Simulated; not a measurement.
Consider Ta₂Si.

```
Ta Si
1.0
     4.64830    0.00000    0.00000
    -2.32415    4.02555    0.00000
     0.00000    0.00000    2.73113
Ta Si
2 1
Direct
  0.33333 0.66667 0.50000
  0.66667 0.33333 0.50000
  0.00000 0.00000 0.00000
```

Space group P6/mmm; a structure generated by program, which may or may not match a known phase.

Method: DFT PBE, scalar-relativistic, plane waves, PAW.

Predict the valence pseudo-density and electron localisation function between the atoms.

Ta–Ta (2.68 Å): ρ at the midpoint is about 0.46 e/Å³; the ELF is about 0.45 at the midpoint.
Ta–Si (3.01 Å): ρ at the midpoint is about 0.22 e/Å³; the ELF peaks at about 0.70 in the valence shell of Si, 0.9 Å from its nucleus, and is about 0.30 at the midpoint.
Ta–Ta (2.73 Å): the density is about 0.43 e/Å³ at the midpoint; the ELF is about 0.45 at the midpoint.

Metal or insulator at this level of theory?

It has no gap at the Fermi level in this calculation.

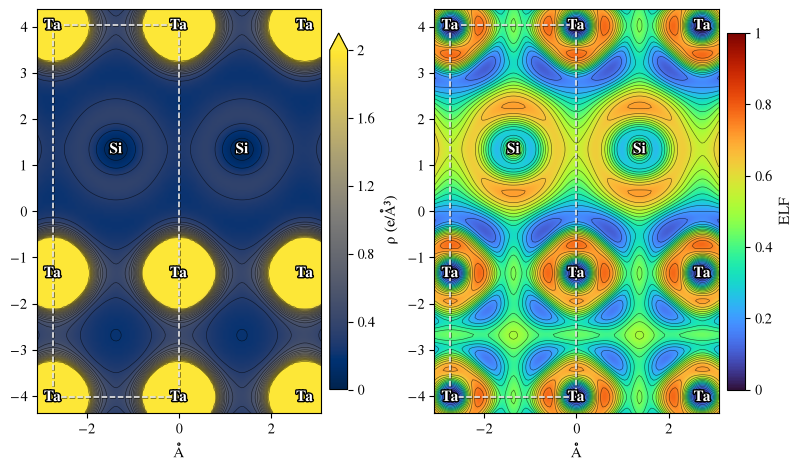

Computed valence pseudo-density and electron localisation function on the (110) plane of the conventional cell, in this order. 

In a PAW calculation such maps are meaningful between the atoms, not at the nuclei.

The PBE cell relaxation behind this (3 atoms in its input) took 45 s on one thread of Arm Neoverse V1, with a peak memory of 0.43 GiB. Command: `dft run input.yaml --threads 1 --pin off --max-ram 2048MiB --backend cpu --events-out ev --progress --plain --runs-dir out`. The host was shared, so the time is rough. The program was a development build.
